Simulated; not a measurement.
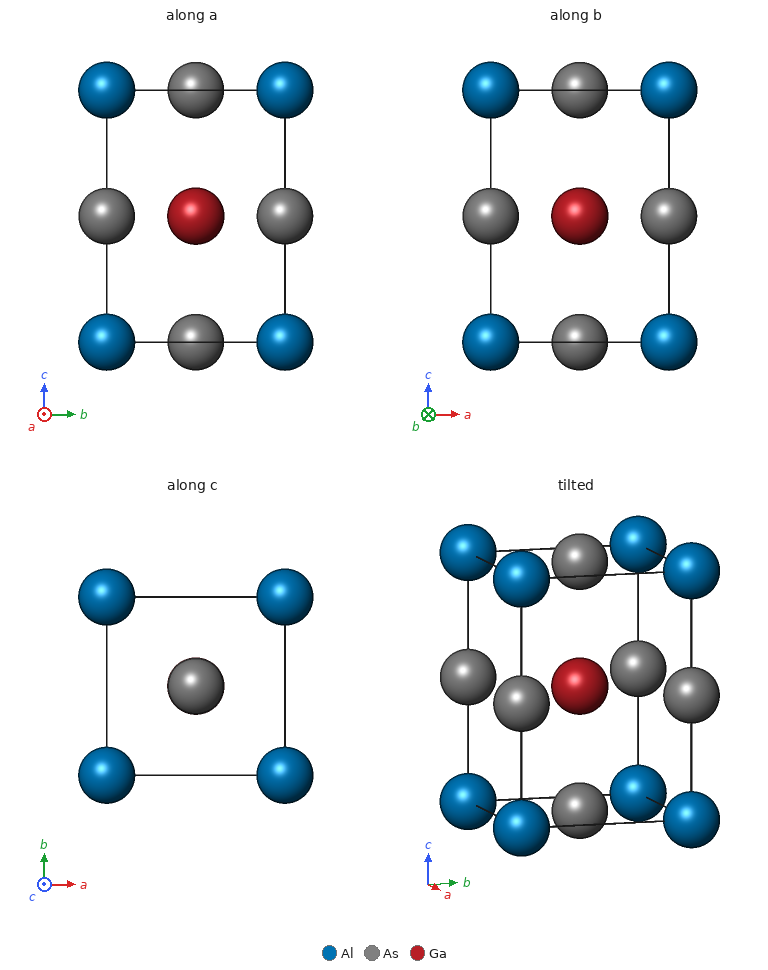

View along the a axis, along the b axis, along the c axis and slightly off an axis, drawn as a spheres-only model. The frame is the conventional unit cell; atoms at its boundary are shown with their periodic copies.

Lattice parameters: a = 3.7792 Å, b = 3.7792 Å, c = 5.3446 Å, α = 90.000°, β = 90.000°, γ = 90.000°.

### Give the structure in the form of a CIF in P1 with every atom of the cell.

```cif
data_structure
_symmetry_space_group_name_H-M 'P 1'
_symmetry_Int_Tables_number 1
_cell_length_a 3.7792
_cell_length_b 3.7792
_cell_length_c 5.3446
_cell_angle_alpha 90.000
_cell_angle_beta 90.000
_cell_angle_gamma 90.000
_cell_volume 76.33
loop_
_atom_site_label
_atom_site_type_symbol
_atom_site_fract_x
_atom_site_fract_y
_atom_site_fract_z
_atom_site_occupancy
Al1 Al 0.0000 0.0000 0.0000 1
As1 As 0.0000 0.0000 0.5000 1
Ga1 Ga 0.5000 0.5000 0.5000 1
As2 As 0.5000 0.5000 0.0000 1
```

It goes back to a structure type filled with these elements by a generator (whether the compound takes this form wasn't checked). The geometry was optimised with DFT, PBE, plane waves, PAW.

The PBE relaxation behind this (4 atoms in its input) took 12 s of wall time on 2 threads of Arm Neoverse V1. The command was `dft run input.yaml --threads 2 --pin off --max-ram 2211MiB --backend cpu --events-out ev --progress --plain --runs-dir out`. The host was shared, and the program was a development build.
